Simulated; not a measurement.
**CoSi: a failed or faulty run and its cure**

System: CoSi (2 atoms in the cell).
Method of the first run: DFT, PBE, all-electron datasets made for the crystal, no spin polarisation.

The run did not end well. Text and figures count atoms from 1; the logs count them from 0 in places.

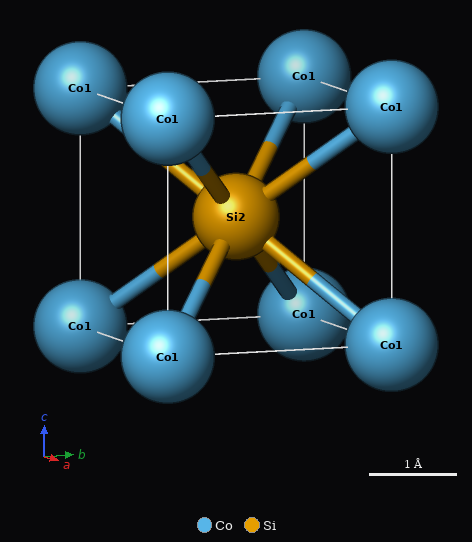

The structure (ball-and-stick view of the cell of the calculation, seen slightly off an axis; atoms are numbered from 1 in the order of the input). Near neighbours in the crystal (not all of them lie inside the picture): Co has 8 Si at 2.41 Å; Si has 8 Co at 2.41 Å.

## Input, the first run
```yaml
crystal:
  lattice:
    - [2.7803781644, 0.0, 0.0]
    - [0.0, 2.7803781644, 0.0]
    - [0.0, 0.0, 2.7803781644]
  atoms:
    - { symbol: Co, position: [0.0, 0.0, 0.0] }
    - { symbol: Si, position: [0.5, 0.5, 0.5] }
kpoints:
  mp_grid: { grid: [14, 14, 14] }
scf:
  occupations: { method: fermi_dirac, width: 0.1 }
  mixing: { algorithm: anderson, beta: 0.005, ndim: 1 }
  max_iter: 75
hamiltonian:
  xc: pbe
  pseudopotentials: { kind: all_electron, datasets: crystal }
output:
  forces: true
  stress: true
  eigenvalues: true
```

Launched with:
```bash
dft run input.yaml --threads 1 --pin off --max-ram 2048MiB --backend cpu --events-out ev --progress --plain --runs-dir out
```

Hardware: 1 thread of Arm Neoverse V1, 24 GiB of memory available, shared host.

## Output, shortened to warnings, some set-up lines, iterations and results (the first run)
```
Error: did not converge after 75 iterations: dr2 = 9.45e-1 (threshold 6.25e-8), under the density mixer `anderson`; raise `scf.max_iter`, which need not help a stalled SCF, or adjust the mixing (`scf.mixing`) or, under a smearing, its width (`scf.occupations.width`, in either direction: another width is another result); this SCF holds its density and magnetisation to the symmetry operations that …
Basis set: ecut = 340 eV, 305 PW (Γ), exchange–correlation on 36×36×36 points (8 copies of the dense FFT grid, shifted against one another)
Symmetry: 48 space group operations
k-points: 120 of 2744
Initial density: superposition of atomic densities (neutral atoms: chi_scale 0, normalization atom)
[...]
SCF iter   1: F=—  HF=-45812.225396 eV  |F-HF|=—  |Δ(HF+E_count)|=         —  Δρ=2.42e-1  dr2=1.16e1  ethr=3.11e-2  ⟨swp⟩=2.1  Hψ=11163  notcnv=0
SCF iter   2: F=—  HF=-45812.159278 eV  |F-HF|=—  |Δ(HF+E_count)|=   6.61e-2  Δρ=2.37e-1  dr2=1.11e1  ethr=3.11e-2  ⟨swp⟩=2.0  Hψ=4251  notcnv=0
SCF iter   3: F=—  HF=-45812.094641 eV  |F-HF|=—  |Δ(HF+E_count)|=   6.46e-2  Δρ=2.32e-1  dr2=1.06e1  ethr=3.11e-2  ⟨swp⟩=2.0  Hψ=3290  notcnv=0
SCF iter   4: F=—  HF=-45812.033230 eV  |F-HF|=—  |Δ(HF+E_count)|=   6.14e-2  Δρ=2.27e-1  dr2=1.02e1  ethr=3.11e-2  ⟨swp⟩=2.0  Hψ=3239  notcnv=0
SCF iter   5: F=—  HF=-45811.974936 eV  |F-HF|=—  |Δ(HF+E_count)|=   5.83e-2  Δρ=2.23e-1  dr2=9.76e0  ethr=3.11e-2  ⟨swp⟩=2.0  Hψ=3146  notcnv=0
[... 65 lines ...]
SCF iter  71: F=—  HF=-45810.859957 eV  |F-HF|=—  |Δ(HF+E_count)|=   3.39e-3  Δρ=7.49e-2  dr2=1.04e0  ethr=3.68e-3  ⟨swp⟩=2.0  Hψ=3365  notcnv=0
SCF iter  72: F=—  HF=-45810.856657 eV  |F-HF|=—  |Δ(HF+E_count)|=   3.30e-3  Δρ=7.40e-2  dr2=1.02e0  ethr=3.59e-3  ⟨swp⟩=2.0  Hψ=3365  notcnv=0
SCF iter  73: F=—  HF=-45810.853445 eV  |F-HF|=—  |Δ(HF+E_count)|=   3.21e-3  Δρ=7.31e-2  dr2=9.91e-1  ethr=3.50e-3  ⟨swp⟩=2.0  Hψ=3365  notcnv=0
SCF iter  74: F=—  HF=-45810.850318 eV  |F-HF|=—  |Δ(HF+E_count)|=   3.13e-3  Δρ=7.23e-2  dr2=9.68e-1  ethr=3.42e-3  ⟨swp⟩=2.0  Hψ=3362  notcnv=0
SCF iter  75: F=—  HF=-45810.847270 eV  |F-HF|=—  |Δ(HF+E_count)|=   3.05e-3  Δρ=7.15e-2  dr2=9.45e-1  ethr=3.34e-3  ⟨swp⟩=2.0  Hψ=3387  notcnv=0
Error: did not converge after 75 iterations: dr2 = 9.45e-1 (threshold 6.25e-8), under the density mixer `anderson`; raise `scf.max_iter`, which need not help a stalled SCF, or adjust the mixing (`scf.mixing`) or, under a smearing, its width (`scf.occupations.width`, in either direction: another …
```

### What went wrong, and how is the input to be mended?

A setting was made wrong on purpose: mixing far too weak (`scf.mixing`). So small a step barely moves the density in each iteration. The run did not converge: “did not converge after 75 iterations: dr2 = 9.45e-1 (threshold 6.25e-8), under the density mixer `anderson`; raise `scf.max_iter`, which need not help a stalled SCF, or adjust the mixing (`scf.mixing`) or, under a smearing, its width (`scf.occupations.width`, in either direction: another width is another result) …” Its last values aren't those of a finished run.

A run of the same system that converges differs from this input as follows (lines with − go, lines with + come):
```diff
-  mixing: { algorithm: anderson, beta: 0.005, ndim: 1 }
-  max_iter: 75
```

## Output, shortened to warnings, some set-up lines, iterations and results (the second run)
```
Basis set: ecut = 340 eV, 305 PW (Γ), exchange–correlation on 36×36×36 points (8 copies of the dense FFT grid, shifted against one another)
Symmetry: 48 space group operations
k-points: 120 of 2744
Initial density: superposition of atomic densities (neutral atoms: chi_scale 0, normalization atom)
[...]
SCF iter   1: F=—  HF=-45812.225396 eV  |F-HF|=—  |Δ(HF+E_count)|=         —  Δρ=2.42e-1  dr2=1.16e1  ethr=3.11e-2  ⟨swp⟩=2.1  Hψ=11163  notcnv=0
SCF iter   2: F=—  HF=-45813.901402 eV  |F-HF|=—  |Δ(HF+E_count)|=    1.68e0  Δρ=2.35e-1  dr2=1.12e1  ethr=3.11e-2  ⟨swp⟩=3.1  Hψ=5722  notcnv=0
SCF iter   3: F=—  HF=-45810.941163 eV  |F-HF|=—  |Δ(HF+E_count)|=    2.96e0  Δρ=6.22e-2  dr2=8.57e-1  ethr=3.04e-3  ⟨swp⟩=2.0  Hψ=8977  notcnv=0
SCF iter   4: F=—  HF=-45810.694576 eV  |F-HF|=—  |Δ(HF+E_count)|=   2.47e-1  Δρ=3.57e-2  dr2=2.93e-1  ethr=2.96e-3  ⟨swp⟩=3.0  Hψ=5385  notcnv=0
SCF iter   5: F=—  HF=-45810.654721 eV  |F-HF|=—  |Δ(HF+E_count)|=   3.99e-2  Δρ=2.34e-3  dr2=1.02e-3  ethr=1.01e-3  ⟨swp⟩=2.2  Hψ=4570  notcnv=0
SCF iter   6: F=—  HF=-45810.659888 eV  |F-HF|=—  |Δ(HF+E_count)|=   5.17e-3  Δρ=3.92e-3  dr2=3.30e-3  ethr=3.53e-6  ⟨swp⟩=3.0  Hψ=5562  notcnv=0
SCF iter   7: F=—  HF=-45810.660009 eV  |F-HF|=—  |Δ(HF+E_count)|=   1.20e-4  Δρ=2.27e-3  dr2=1.29e-3  ethr=3.53e-6  ⟨swp⟩=2.0  Hψ=4075  notcnv=0
SCF iter   8: F=—  HF=-45810.659857 eV  |F-HF|=—  |Δ(HF+E_count)|=   1.51e-4  Δρ=4.47e-4  dr2=5.12e-5  ethr=3.53e-6  ⟨swp⟩=2.0  Hψ=4811  notcnv=0
SCF iter   9: F=—  HF=-45810.659848 eV  |F-HF|=—  |Δ(HF+E_count)|=   8.94e-6  Δρ=8.92e-5  dr2=2.27e-6  ethr=1.77e-7  ⟨swp⟩=2.1  Hψ=4092  notcnv=0
SCF iter  10: F=—  HF=-45810.659848 eV  |F-HF|=—  |Δ(HF+E_count)|=   1.82e-7  Δρ=1.43e-5  dr2=3.06e-8  ethr=7.84e-9  ⟨swp⟩=3.0  Hψ=4336  notcnv=0
SCF iter  11: F=-45810.659848 eV  HF=-45810.659848 eV  |F-HF|=6.10e-9  |Δ(HF+E_count)|=   7.31e-9  Δρ=6.88e-6  dr2=9.66e-9  ethr=1.06e-10  ⟨swp⟩=3.2  Hψ=5214  notcnv=0
SCF 1 converged in 11 iterations: F = -45810.659850 eV  dr2 = 9.66e-9
  Residual-converged pass: ⟨swp⟩=3.1  Hψ=4296  notcnv=0  max |occ|·‖R‖ = 5.3e-6 eV (tolerance 5.3e-6 eV)  dr2=9.40e-9  dr2_onsite=2.46e-9  max |Δocc| = 3.7e-10
SCF converged after 11 iterations
Free energy (F): -45810.659850 eV
Harris-Foulkes:  -45810.659850 eV  (|F-HF|=6.10e-9)
Internal energy: -45810.594464 eV  (E = F + TS)
E sigma→0 (E₀):  -45810.627157 eV
Entropy (-TS):   -0.065386 eV (-32.693 meV/atom)
Past the cutoff: the bands carry plane waves up to 1.75 times it, of which those up to 1.5 times it add -0.000334 eV an atom, each by itself; the spheres take 0.000217 eV an atom off the energy for waves past 1.75 times it
By the cutoff:   a pressure is off by up to 0.008 GPa (1.2 times the spheres' own share and the shells' term, over an atom's volume, and 0.004 GPa: a bound that held against runs at twice the plane waves)
Past the cutoffs: a stress includes 0.0005 GPa for waves and charges beyond them, in addition to the slope of what the spheres take
In the spheres:  the bands' charges fall short by 1.6e-6 e at most (sound up to 1e-3)
Fermi energy:    18.740679 eV
--- Per-component energies (eV) ---
  E_band       = -866.541954
  E_kinetic    = 216.146947
  E_local      = -2212.330380  (includes V_loc(G=0)·N_el)
  E_nonlocal   = -2058.691043
  E_hartree    = 1185.204459
  E_xc         = -89.705330
  E_vxc        = -117.097567  (∫ρ·V_xc dr)
  E_paw        = -48003.873151  (= ΣΔE_a)
  E_vpaw       = -8246.234098  (= ΣTr[D̂ρ^β])
  E_ewald      = -4028.606648
  E_smearing   = -0.065386  (= −TS)
  E_closure    = 9181.260681  (closes the sum)
  Σ components = -45810.659850   (vs F -45810.659850, Δ=0.00e0)
  The terms above E_closure are by the made datasets' own strengths, without shells solved beside the bands.
--- Forces (eV/Å), atoms counted from 1 ---
  atom   1  Co    -0.00000000     0.00000000    -0.00000000
  atom   2  Si    -0.00000000    -0.00000000    -0.00000000
  max |Σ_I F_I| component: 2.05e-29 eV/Å
--- Stress (GPa, compression-positive) ---
        0.042490       0.000000       0.000000
        0.000000       0.042490      -0.000000
        0.000000      -0.000000       0.042490
  P = ⅓ Tr σ = 0.0425 GPa (0.425 kbar)
```

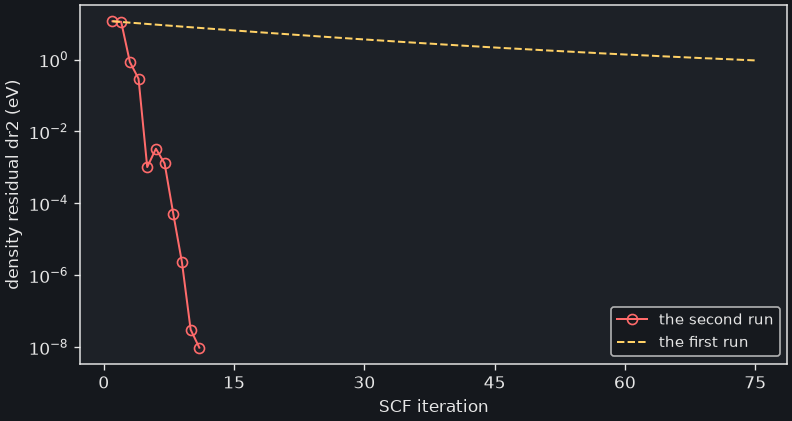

Convergence of the two runs: density residual dr2 against the SCF iteration. The second run takes 11 iterations in all, and the first run stops after 75.

## The two runs side by side

```tsv
quantity	the first run	the second run
outcome	not converged	converged
free energy per atom (eV)	–	−22905.3299
pressure (GPa)	–	0.04
volume per atom (Å³)	–	10.75
largest force (eV/Å)	–	0.000
SCF iterations	–	11
irreducible k-points	–	120
plane waves at Γ	–	305
wall time (shared host)	40 s	15 s
```

Notes on the second run: The run has no spin polarisation, so a magnetic state may lie lower.
